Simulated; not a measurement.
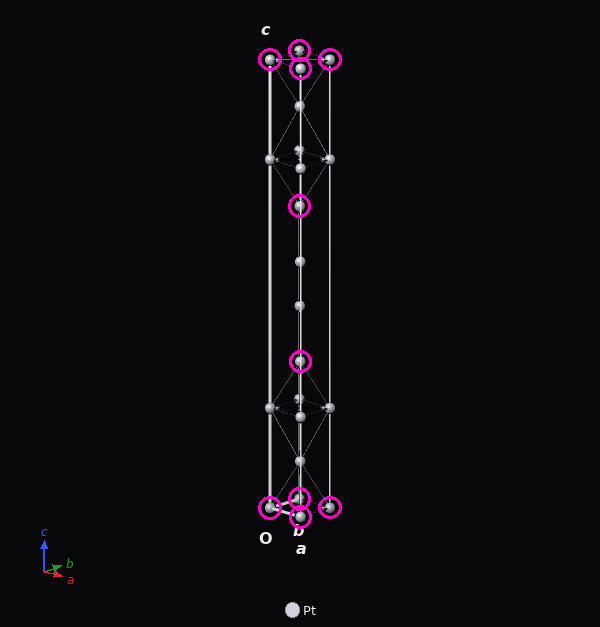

One unit cell; the ringed atoms, with their copies on corners, edges and faces, form one crystallographic orbit. Crystal: Pt, the end point of a relaxation with DFT PBEsol, scalar-relativistic, plane waves, PAW; the starting structure was generated, so it need not be a known form of this composition. Geometry calculated from the standardised cell; symmetry tolerance 0.002 Å.

a = 2.742 Å, b = 2.742 Å, c = 20.863 Å, α = 90.00°, β = 90.00°, γ = 120.00°; space group R-3m (No. 166, hexagonal axes).

Which Wyckoff position do the ringed atoms fill?

Answer. Pt on 3a, site symmetry -3m: 36 operations a cell over 12 that keep the site give 3 atoms, with 0 free parameters.

List their coordinates.

Answer. (0, 0, 0); (2/3, 1/3, 1/3); (1/3, 2/3, 2/3).

The PBEsol cell relaxation behind this (9 atoms in its input) took 7 min (wall time) on one thread of Arm Neoverse V1, with a peak memory of 1 GiB. The host was shared, so the time is rough. The program was a development build.
